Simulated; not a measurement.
# Calculations on H$_{10}$CO$_{5}$

## 1. Relaxation

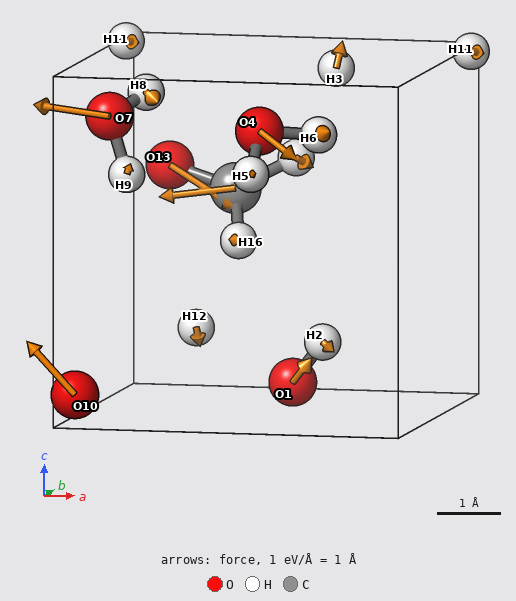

Starting geometry of an amorphous cell of composition H10CO5 with the computed forces as orange arrows. A ball-and-stick model of the cell of the calculation, seen slightly off an axis.

The cell holds 4 H2O + 1 H2CO. The run prepares the start of a later molecular dynamics calculation, from a guessed geometry.

Theory: DFT PBE-D3(BJ), scalar-relativistic, plane waves, PAW. Settings: plane-wave cutoff 420 eV; k-point mesh 1 × 1 × 1; occupations fermi dirac; smearing width 0.05 eV; no spin polarisation; atoms relaxed in a fixed cell; force threshold 0.3 eV/Å; at most 15 steps.

Question: What follows when this structure is relaxed?

Answer: It isn't relaxed: the largest force vector, on an O atom, is 1.49 eV/Å. The final displacements follow the starting forces only in part (cosine between the two patterns 0.34). The energy falls by 166 meV per atom in 13 accepted moves (14 points after the start). The largest force component goes from 1.4 to 0.22 eV/Å. 1 step only repeated the SCF at the same geometry. An O atom moves most: 1.28 Å roughly along [1 1 −1]. By element the largest moves are O 1.28 Å, H 1.13 Å, C 0.67 Å. The cell doesn't change. Near-neighbour distances that change, for instance: H–O 0.969 → 0.992 Å, C–O 1.220 → 1.231 Å, C–H 1.104 → 1.110 Å. Among the angles between lasting bonds that change: H–O–H 104.0° → 106.5°. The run took 16 s on 1 thread of Arm Neoverse V1, with other jobs on the host, peak memory 0.3 GiB.

Limits of the set-up: the program's low-accuracy preset was used; the periodic images lie only 5.7 Å apart, so the values are limited by the cell's size.

## 2. Dynamics

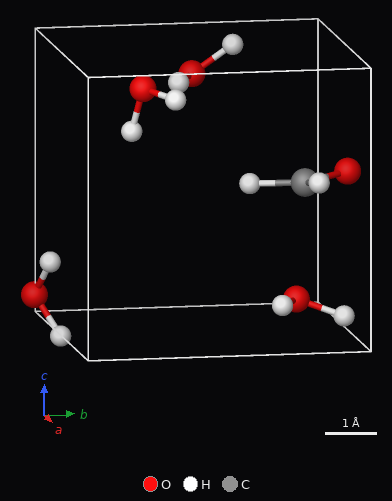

Starting frame of a dynamics run of a periodic cell with 4 H2O + 1 H2CO at 0.937 g/cm³. A ball-and-stick model of the simulation cell, seen slightly off an axis.

Theory: DFT PBE-D3(BJ), scalar-relativistic, plane waves, PAW.

Input file:
```yaml
accuracy: low
crystal:
  lattice:
    - [5.656653, 0.0, 0.0]
    - [0.0, 5.656653, 0.0]
    - [0.0, 0.0, 5.656653]
  atoms:
    - { symbol: O, position: [0.49184863, 0.82666066, 0.09906071] }
    - { symbol: H, position: [0.64464905, 0.74888607, 0.1056459] }
    - { symbol: H, position: [0.53333437, 0.98752243, 0.04167453] }
    - { symbol: O, position: [0.53811185, 0.27559424, 0.86762527] }
    - { symbol: H, position: [0.48002052, 0.2466882, 0.70779496] }
    - { symbol: H, position: [0.6876588, 0.36287642, 0.85095166] }
    - { symbol: O, position: [-0.03228952, 0.55554807, 0.81205027] }
    - { symbol: H, position: [-0.00574802, 0.69472718, 0.91538019] }
    - { symbol: H, position: [0.12255656, 0.47954802, 0.81002205] }
    - { symbol: O, position: [-0.0199804, 0.99653401, 0.05237115] }
    - { symbol: H, position: [0.05095727, 1.07570024, -0.08367425] }
    - { symbol: H, position: [0.08547256, 1.03240448, 0.1850671] }
    - { symbol: O, position: [0.27122586, 1.04920327, 0.50475938] }
    - { symbol: C, position: [0.40022757, 0.87440393, 0.49284803] }
    - { symbol: H, position: [0.59379625, 0.88810363, 0.52463428] }
    - { symbol: H, position: [0.32513676, 0.69335375, 0.48194438] }
basis:
  ecutwfc: 420.0
kpoints:
  mp_grid: { grid: [1, 1, 1] }
hamiltonian:
  xc: pbe
  dispersion: d3bj
scf:
  occupations: { method: fermi_dirac, width: 0.05 }
  lower_state_search: "off"
md:
  timestep: 0.5
  n_steps: 300
  ensemble: nvt_langevin
  temperature: 400.0
  initial_velocities: maxwell_boltzmann
  seed: 249207
  friction: 0.02
```

Command:
```bash
dft run input.yaml --threads 1 --pin off --max-ram 3072MiB --backend cpu --events-out ev --progress --plain --runs-dir out
```

**Predict how the run goes.**

Over the second half the temperature averages 479 K (spread ±113 K). The potential energy in the second half lies on average 44.5 meV per atom above the first frame. Root-mean-square distances from the starting positions over the second half, with the common drift of all atoms taken out: H 0.69 Å, O 0.53 Å, C 0.52 Å. The heavy atoms stay within a fraction of a molecule's size of their starting places; so short a run doesn't tell a liquid from a solid.

Along the run (each row but the first and the last is the mean over the interval that it begins):

```csv
time (fs),potential energy (meV/atom),T (K)
0.0,0.0,375
15.0,26.5,329
30.0,34.1,349
45.0,30.4,406
60.0,44.6,344
75.0,52.6,308
90.0,44.0,502
105.0,34.7,588
120.0,45.1,499
135.0,46.2,500
150.0,45.5,478
```

The paths of the atoms:

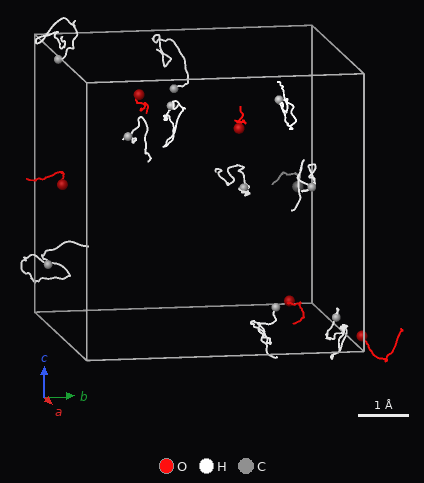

Limits of the set-up: the program's low-accuracy preset was used; the periodic images lie only 5.7 Å apart, so the values are limited by the cell's size.

## 3. Dynamics

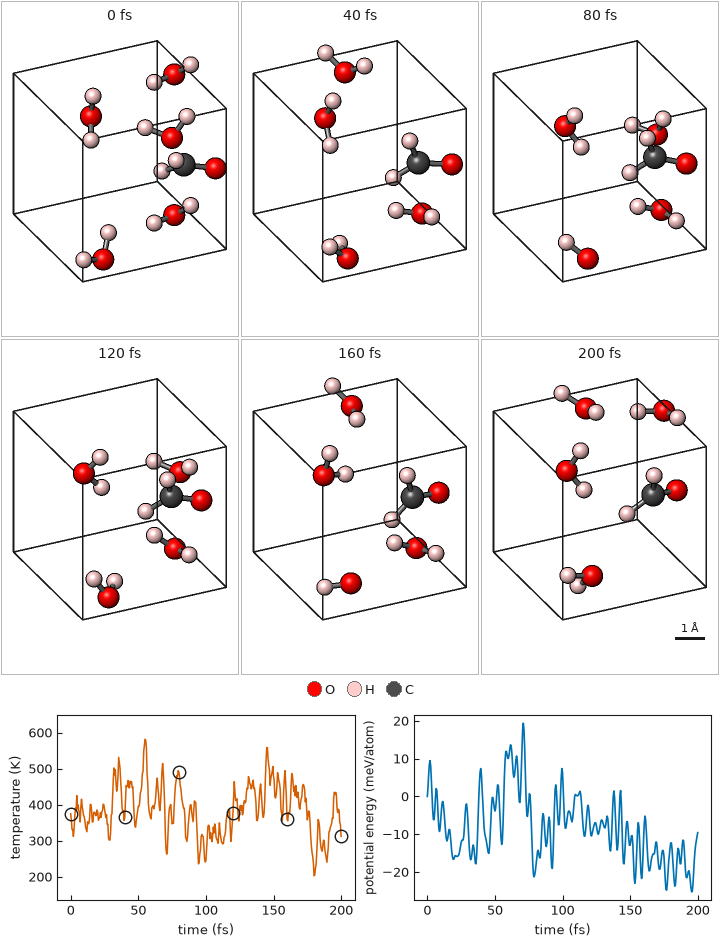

A Born-Oppenheimer molecular dynamics run of a periodic cell with 4 H2O + 1 H2CO at 0.937 g/cm³, 200 fs long. It starts from the last geometry of an earlier run, with fresh velocities. Frames and the history of the run. The picture is a ball-and-stick view of the simulation cell, seen from a free direction. Atoms that leave the cell re-enter on the other side.

Theory: DFT PBE-D3(BJ), scalar-relativistic, plane waves, PAW. Run with plane-wave cutoff 420 eV; k-point mesh 1 × 1 × 1; Fermi-Dirac smearing 0.05 eV; low-accuracy preset; Langevin thermostat (NVT); set temperature 400 K; time step 0.5 fs; friction 0.02 per fs.

**What happens in this trajectory?**

Over the second half the temperature averages 381 K (spread ±71 K). The potential energy still changes at the end, so equilibrium isn't shown. The potential energy in the second half lies on average 11.4 meV per atom below the first frame. In the second half of the run the atoms are, in the root-mean-square, this far from where they began (common drift taken out): H 0.79 Å, O 0.57 Å, C 0.54 Å. The heavy atoms stay within a fraction of a molecule's size of their starting places; so short a run doesn't tell a liquid from a solid.

Limits of the set-up: the program's low-accuracy preset was used; the periodic images lie only 5.7 Å apart, so the values are limited by the cell's size.

The run took 5.1 min on 1 thread of Arm Neoverse V1, with other jobs on the host, peak memory 0.3 GiB.
